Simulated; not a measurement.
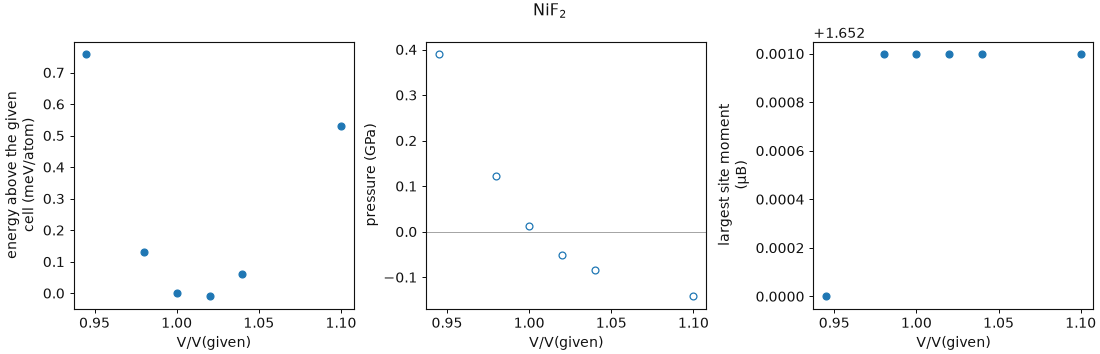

The figure shows the energy above the given cell, pressure and largest site moment against V/V(given) for NiF₂, space group P-3m1 (No. 164) (cell built by us, not taken from a database).

Cell as given: a = 3.100 Å, b = 3.100 Å, c = 5.120 Å, α = 90.00°, β = 90.00°, γ = 120.00°; 3 atoms.

How it was computed, with an electronic-structure code: plane-wave density functional theory, PAW datasets, Gaussian smearing 0.05 eV: equation of state, the given cell scaled in volume with shape and atoms relaxed at each volume (as far as symmetry leaves them free). Level: PBE, collinear spin. The state reached is ferromagnetic.

- PAW set: soft_2
- wave cutoff: 420 eV
- k mesh: 12×12×8

V(given) is 14.21 Å³/atom.

The points at V/V(given) 0.960 and 1.070 are left out of the plot. What values does the calculation give there?

```json
{"V/V(given)": "0.960", "energy above the given cell (meV/atom)": "0.40", "pressure (GPa)": "0.224", "largest site moment (μB)": "1.652"}
{"V/V(given)": "1.070", "energy above the given cell (meV/atom)": "0.28", "pressure (GPa)": "-0.138", "largest site moment (μB)": "1.653"}
```

Caveats: no dispersion term, layers or molecules are underbound; no fit given, since scatter or the place of the minimum failed its tests; not tested for a lower state.

Cost: 8 of the runs behind this (inputs of 3 atoms) took 34 to 60 s of wall time each (median 49 s), on 2 threads of Arm Neoverse V1. Launch command: `dft run input.yaml --threads 2 --pin off --max-ram 2662MiB --backend cpu --events-out ev --progress --plain --runs-dir out`. The hosts were shared with other jobs. The program was a development build.
